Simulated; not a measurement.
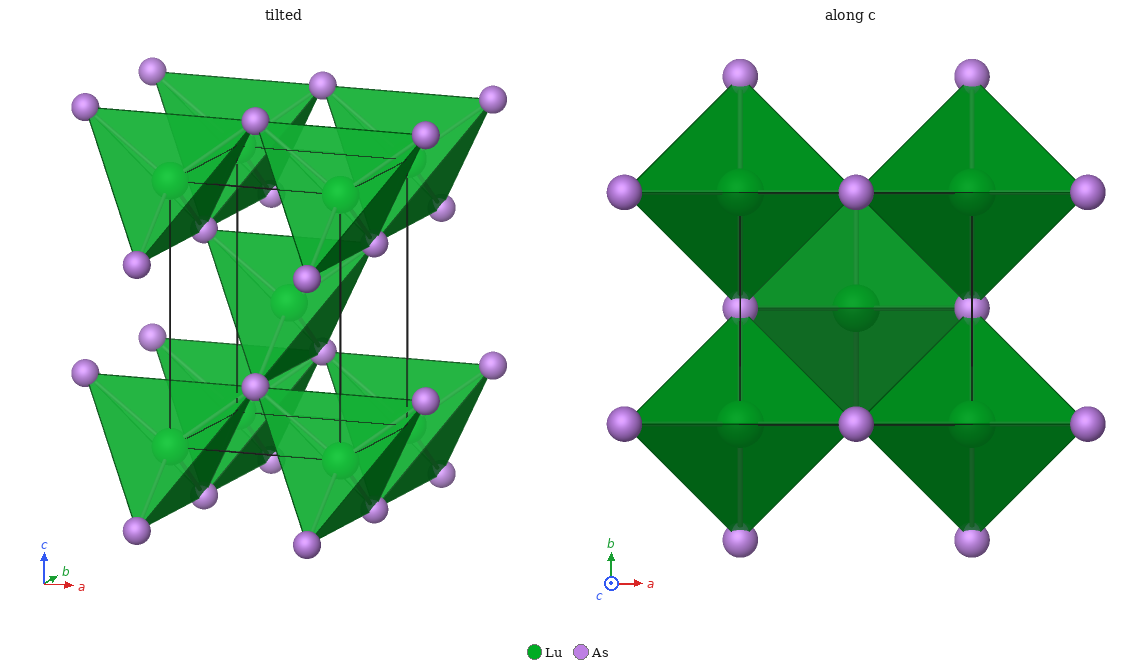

The crystal in a polyhedral representation, seen slightly off an axis and along the c axis. The frame is the conventional unit cell; atoms at its boundary are shown with their periodic copies. Some atoms of the next cells are drawn as well.

LuAs, space group I-4m2 (No. 119), a = 4.462 Å, b = 4.462 Å, c = 6.631 Å, α = 90.00°, β = 90.00°, γ = 90.00°. The structure was taken from a structure type filled with these elements by a generator (whether the compound takes this form wasn't checked). The cell was then strained or its atoms displaced on purpose. A calculation with the program used it as input.

This one geometry was computed with an electronic-structure code (DFT, plane waves, PAW) at three levels of theory: PBE, HSE06 and r2SCAN. It was relaxed with r2SCAN and then strained.

> How does the band gap change with the level of theory?

PBE: a gap of 1.51 eV, direct; r2SCAN: a gap of 1.84 eV, direct; HSE06: a gap of 2.22 eV, direct.

> Collect the results in a table.

| level | cutoff (eV) | k-mesh of the run's cell | gap (eV) | pressure (GPa) |
| --- | --- | --- | --- | --- |
| PBE | 420 | 8×8×8 | 1.51 | -1.6 |
| HSE06 | 420 | 6×6×6 | 2.22 | -1.7 |
| r2SCAN | 500 | 8×8×8 | 1.84 | -2.7 |

Gaps are taken on the k-mesh, the band path or extra points of each run.

Wall-clock times with 2 atoms in the input: PBE single point, 3.9 s; r2SCAN single point, 9.5 s; HSE06 single point, 87 s. They ran on 4 threads (processor not recorded). The times give a sense of scale, and aren't a controlled comparison. The program was a development build.
